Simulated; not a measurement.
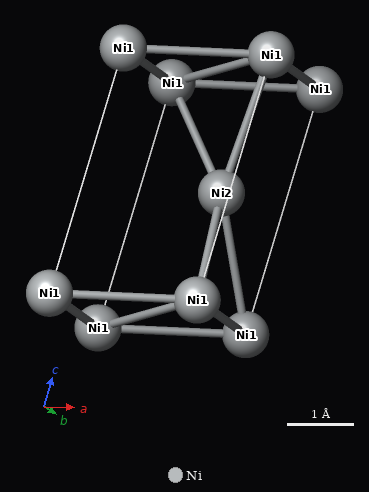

Figure 1. The input geometry of run 1 (ball-and-stick view of the reduced cell, seen at an oblique angle; atoms are numbered from 1 in the order of the input).

**Two runs on Ni**

System: Ni (2 atoms in the cell).
Method of run 1: DFT, LDA (PW92), plane waves (420 eV) with PAW, scalar-relativistic, spin-polarised.

Text and figures count atoms from 1; the logs count them from 0 in places.

### Input, run 1
```yaml
crystal:
  lattice:
    - [-2.7469080102, 2.7453158703, 1.1405761639]
    - [2.7453158703, -2.7469080102, 1.1405761639]
    - [1.4302461875, 1.4302461875, -1.1434921712]
  atoms:
    - { symbol: Ni, position: [0.999952884, 4.7116e-05, 0.0], spin: 0.597 }
    - { symbol: Ni, position: [0.750047116, 0.249952884, 0.5], spin: 0.597 }
hamiltonian:
  xc: lda
  pseudopotentials:
    kind: paw
    paw:
      Ni: "pseudopotentials/Ni.paw"
basis:
  ecutwfc: 420
  fft_grid_basis: typed
kpoints:
  mp_grid: { grid: [17, 17, 17], shift: [0, 0, 0] }
magnetization:
  spin_polarized: true
scf:
  occupations: { method: fermi_dirac, width: 0.05 }
  lower_state_search: "off"
output:
  stress: true
```

Hardware: 2 threads of AMD EPYC (Zen 5), 192 GiB of memory available, shared host.

### Output, shortened to warnings, some set-up lines, iterations and results (run 1)
```
Warning: [file] the record states the generating functional pbe (its physics header spells it `PBE`), which answers neither for hamiltonian.xc's functional nor for the lda family's — results may be inconsistent (PPs are generated against a specific XC)
Basis set: ecut = 420 eV, 349 PW (Γ)
Symmetry: 4 space group operations
k-points: 1305 of 4913
Initial density: superposition of atomic densities (chi_scale 0.1, normalization cell)
[...]
SCF iter   1: F=—  HF=-11546.322064 eV  |F-HF|=—  |Δ(HF+E_count)|=         —  Δρ=2.76e-2 (↑1.28e-2 ↓2.76e-2)  dr2=1.11e-1  dr2_m=1.55e-2  M=1.034 μB ∫|m|=1.066 μB  β_m=0.30  …
SCF iter   2: F=—  HF=-11546.285490 eV  |F-HF|=—  |Δ(HF+E_count)|=   3.66e-2  Δρ=1.27e-2 (↑9.40e-3 ↓1.27e-2)  dr2=1.22e-2  dr2_m=8.08e-3  M=1.021 μB ∫|m|=1.066 μB  β_m=0.30  …
SCF iter   3: F=—  HF=-11546.287690 eV  |F-HF|=—  |Δ(HF+E_count)|=   2.20e-3  Δρ=8.15e-3 (↑8.05e-3 ↓8.15e-3)  dr2=6.88e-3  dr2_m=4.58e-3  M=1.017 μB ∫|m|=1.071 μB  β_m=0.30  …
SCF iter   4: F=—  HF=-11546.295766 eV  |F-HF|=—  |Δ(HF+E_count)|=   8.08e-3  Δρ=5.64e-3 (↑5.64e-3 ↓2.98e-3)  dr2=2.28e-3  dr2_m=2.40e-3  M=1.012 μB ∫|m|=1.073 μB  β_m=0.30  …
SCF iter   5: F=—  HF=-11546.297374 eV  |F-HF|=—  |Δ(HF+E_count)|=   1.61e-3  Δρ=4.10e-3 (↑4.10e-3 ↓2.41e-3)  dr2=7.99e-4  dr2_m=1.55e-3  M=1.012 μB ∫|m|=1.079 μB  β_m=1.00  …
[... 6 lines ...]
SCF iter  12: F=—  HF=-11546.298863 eV  |F-HF|=—  |Δ(HF+E_count)|=   7.24e-5  Δρ=2.49e-4 (↑2.06e-4 ↓2.49e-4)  dr2=1.86e-7  dr2_m=8.49e-6  M=1.021 μB ∫|m|=1.106 μB  β_m=0.82  …
SCF iter  13: F=—  HF=-11546.298866 eV  |F-HF|=—  |Δ(HF+E_count)|=   3.37e-6  Δρ=1.55e-4 (↑1.48e-4 ↓1.55e-4)  dr2=8.40e-6  dr2_m=7.70e-9  M=1.022 μB ∫|m|=1.108 μB  β_m=0.54  …
SCF iter  14: F=—  HF=-11546.298864 eV  |F-HF|=—  |Δ(HF+E_count)|=   2.01e-6  Δρ=3.58e-5 (↑1.13e-5 ↓3.58e-5)  dr2=1.84e-7  dr2_m=3.11e-8  M=1.022 μB ∫|m|=1.108 μB  β_m=0.48  …
SCF iter  15: F=-11546.298864 eV  HF=-11546.298864 eV  |F-HF|=4.15e-10  |Δ(HF+E_count)|=   3.21e-8  Δρ=7.17e-6 (↑2.49e-6 ↓7.17e-6)  dr2=2.00e-9  dr2_m=3.20e-9  M=1.022 μB …
SCF 1 converged in 15 iterations: F = -11546.298864 eV  dr2 = 2.00e-9
SCF converged after 15 iterations
Magnetization: 1.0217 μB (18.5109 up, 17.4891 down)
Absolute magnetization: 1.1091 μB (∫|ρ↑−ρ↓|, with the PAW one-centre terms)
Spin contamination: 0.0048 ħ² per cell (⟨S²⟩ above its minimum at these occupations)
Per-site moments (μB) at R_I (Å): [(0.5308581386420826, 0.9331456740901775), (0.530858138642083, 0.9331456740901775)]
Free energy (F): -11546.298864 eV
Harris-Foulkes:  -11546.298864 eV  (|F-HF|=4.15e-10)
Internal energy: -11546.273160 eV  (E = F + TS)
E sigma→0 (E₀):  -11546.286012 eV
Entropy (-TS):   -0.025704 eV (-12.852 meV/atom)
Fermi energy:    22.589470 eV
--- Per-component energies (eV) ---
  E_band       = -416.687101
  E_kinetic    = 575.549552
  E_local      = -6243.891825  (includes V_loc(G=0)·N_el)
  E_nonlocal   = 1276.516448
  E_hartree    = 2623.312493
  E_xc         = -173.562608
  E_vxc        = -224.770645  (∫ρ·V_xc dr)
  E_paw        = -3124.184633  (= ΣΔE_a)
  E_vpaw       = -1046.720584  (= ΣTr[D̂ρ^β])
  E_aug_tail   = 0.000772  (compensation charges beyond the density's cutoff)
  E_ewald      = -6480.881601
  E_core_change = 0.868241  (= ΣΔE_core)
  E_smearing   = -0.025704  (= −TS)
  E_closure    = -0.000000  (closes the sum)
  Σ components = -11546.298864   (vs F -11546.298864, Δ=0.00e0)
--- Stress (GPa, compression-positive) ---
       43.226168       0.214998       0.293934
        0.214998      43.226168       0.293934
        0.293934       0.293934      41.207695
  P = ⅓ Tr σ = 42.5533 GPa (425.533 kbar)
```

For run 2 the input was changed thus:
```diff
-    - [-2.7469080102, 2.7453158703, 1.1405761639]
-    - [2.7453158703, -2.7469080102, 1.1405761639]
-    - [1.4302461875, 1.4302461875, -1.1434921712]
+    - [-2.7879126826, 2.7862967758, 1.1576021989]
+    - [2.7862967758, -2.7879126826, 1.1576021989]
+    - [1.4515962931, 1.4515962931, -1.1605617351]
```

What does this change do to the results?

With the same functional and potentials, run 2 lies 84.8 meV per atom lower. The pressure goes from 42.55 to 24.89 GPa. The volume per atom goes from 8.95 to 9.36 Å³. The cell is scaled evenly with the atoms at fixed fractional positions, so −ΔP/Δ ln V estimates the bulk modulus midway between the two volumes: about 400 GPa. The SCF takes 16 iterations against 15. The plane waves at Γ go from 349 to 361.

### Output, shortened to warnings, some set-up lines, iterations and results (run 2)
```
Warning: [file] the record states the generating functional pbe (its physics header spells it `PBE`), which answers neither for hamiltonian.xc's functional nor for the lda family's — results may be inconsistent (PPs are generated against a specific XC)
Basis set: ecut = 420 eV, 361 PW (Γ)
Symmetry: 4 space group operations
k-points: 1305 of 4913
Initial density: superposition of atomic densities (chi_scale 0.1, normalization cell)
[...]
SCF iter   1: F=—  HF=-11546.476770 eV  |F-HF|=—  |Δ(HF+E_count)|=         —  Δρ=2.51e-2 (↑9.30e-3 ↓2.51e-2)  dr2=6.97e-2  dr2_m=1.84e-2  M=1.054 μB ∫|m|=1.090 μB  β_m=0.30  …
SCF iter   2: F=—  HF=-11546.454690 eV  |F-HF|=—  |Δ(HF+E_count)|=   2.21e-2  Δρ=1.21e-2 (↑1.05e-2 ↓1.21e-2)  dr2=1.28e-2  dr2_m=9.81e-3  M=1.044 μB ∫|m|=1.092 μB  β_m=0.30  …
SCF iter   3: F=—  HF=-11546.458262 eV  |F-HF|=—  |Δ(HF+E_count)|=   3.57e-3  Δρ=8.58e-3 (↑8.58e-3 ↓8.07e-3)  dr2=7.06e-3  dr2_m=5.93e-3  M=1.043 μB ∫|m|=1.101 μB  β_m=0.30  …
SCF iter   4: F=—  HF=-11546.465116 eV  |F-HF|=—  |Δ(HF+E_count)|=   6.85e-3  Δρ=6.08e-3 (↑6.08e-3 ↓3.18e-3)  dr2=1.71e-3  dr2_m=3.31e-3  M=1.040 μB ∫|m|=1.105 μB  β_m=0.30  …
SCF iter   5: F=—  HF=-11546.466696 eV  |F-HF|=—  |Δ(HF+E_count)|=   1.58e-3  Δρ=4.62e-3 (↑4.62e-3 ↓2.79e-3)  dr2=6.38e-4  dr2_m=2.25e-3  M=1.041 μB ∫|m|=1.112 μB  β_m=1.00  …
[... 7 lines ...]
SCF iter  13: F=—  HF=-11546.468416 eV  |F-HF|=—  |Δ(HF+E_count)|=   7.30e-6  Δρ=2.19e-4 (↑1.91e-4 ↓2.19e-4)  dr2=1.63e-5  dr2_m=4.97e-8  M=1.057 μB ∫|m|=1.151 μB  β_m=0.54  …
SCF iter  14: F=—  HF=-11546.468412 eV  |F-HF|=—  |Δ(HF+E_count)|=   3.74e-6  Δρ=5.14e-5 (↑1.79e-5 ↓5.14e-5)  dr2=4.38e-7  dr2_m=5.79e-8  M=1.057 μB ∫|m|=1.151 μB  β_m=0.45  …
SCF iter  15: F=-11546.468412 eV  HF=-11546.468412 eV  |F-HF|=1.18e-9  |Δ(HF+E_count)|=   7.69e-8  Δρ=9.07e-6 (↑3.09e-6 ↓9.07e-6)  dr2=4.74e-9  dr2_m=4.81e-9  M=1.057 μB …
SCF iter  16: F=-11546.468412 eV  HF=-11546.468412 eV  |F-HF|=7.28e-11  |Δ(HF+E_count)|=   2.99e-9  Δρ=7.18e-7 (↑3.47e-7 ↓7.18e-7)  dr2=1.09e-10  dr2_m=3.05e-11  M=1.057 μB …
SCF 1 converged in 16 iterations: F = -11546.468412 eV  dr2 = 1.09e-10
SCF converged after 16 iterations
Magnetization: 1.0573 μB (18.5287 up, 17.4713 down)
Absolute magnetization: 1.1521 μB (∫|ρ↑−ρ↓|, with the PAW one-centre terms)
Spin contamination: 0.0055 ħ² per cell (⟨S²⟩ above its minimum at these occupations)
Per-site moments (μB) at R_I (Å): [(0.5503533767222342, 0.9470752750985222), (0.550353376722234, 0.9470752750985222)]
Free energy (F): -11546.468412 eV
Harris-Foulkes:  -11546.468412 eV  (|F-HF|=7.28e-11)
Internal energy: -11546.441298 eV  (E = F + TS)
E sigma→0 (E₀):  -11546.454855 eV
Entropy (-TS):   -0.027114 eV (-13.557 meV/atom)
Fermi energy:    21.386338 eV
--- Per-component energies (eV) ---
  E_band       = -455.701229
  E_kinetic    = 573.109946
  E_local      = -6394.113936  (includes V_loc(G=0)·N_el)
  E_nonlocal   = 1276.338487
  E_hartree    = 2679.823197
  E_xc         = -172.505066
  E_vxc        = -223.379134  (∫ρ·V_xc dr)
  E_paw        = -3124.402122  (= ΣΔE_a)
  E_vpaw       = -1047.304127  (= ΣTr[D̂ρ^β])
  E_aug_tail   = 0.000628  (compensation charges beyond the density's cutoff)
  E_ewald      = -6385.560672
  E_core_change = 0.868241  (= ΣΔE_core)
  E_smearing   = -0.027114  (= −TS)
  E_closure    = 0.000000  (closes the sum)
  Σ components = -11546.468412   (vs F -11546.468412, Δ=0.00e0)
--- Stress (GPa, compression-positive) ---
       25.316112       0.016641       0.251395
        0.016641      25.316112       0.251395
        0.251395       0.251395      24.032760
  P = ⅓ Tr σ = 24.8883 GPa (248.883 kbar)
```

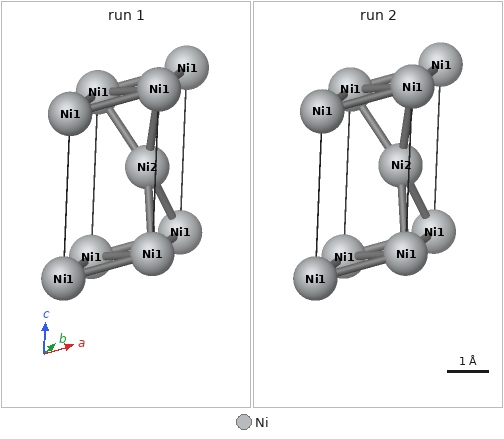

Figure 2. The two input geometries at one scale (ball-and-stick view of the reduced cell, seen slightly off an axis). The atoms keep their places relative to the cell (all moves are under 0.005 Å). The volume changes by +4.5 %, with a 2.281 → 2.315 Å (+1.5 %), b 2.319 → 2.353 Å (+1.5 %), c 4.048 → 4.108 Å (+1.5 %). Among the contacts that change: Ni1–Ni1 2.324 → 2.358 Å, Ni1–Ni2 2.262 → 2.296 Å.

### The two runs side by side

```tsv
quantity	run 1	run 2
outcome	converged	converged
free energy per atom (eV)	−5773.1494	−5773.2342
energy per atom, smearing taken to zero (eV)	−5773.1430	−5773.2274
net moment of the cell (μB)	1.02	1.06
absolute moment of the cell (μB)	1.11	1.15
pressure (GPa)	42.55	24.89
volume per atom (Å³)	8.95	9.36
SCF iterations	15	16
irreducible k-points	1305	1305
plane waves at Γ	349	361
wall time (shared host)	29 s	32 s
```

For both runs: Warnings: the PAW datasets were made with another functional. For run 1: The cell is under a pressure of 43 GPa at this level, so it is not at its volume of zero pressure. For run 2: The cell is under a pressure of 25 GPa at this level, so it is not at its volume of zero pressure.
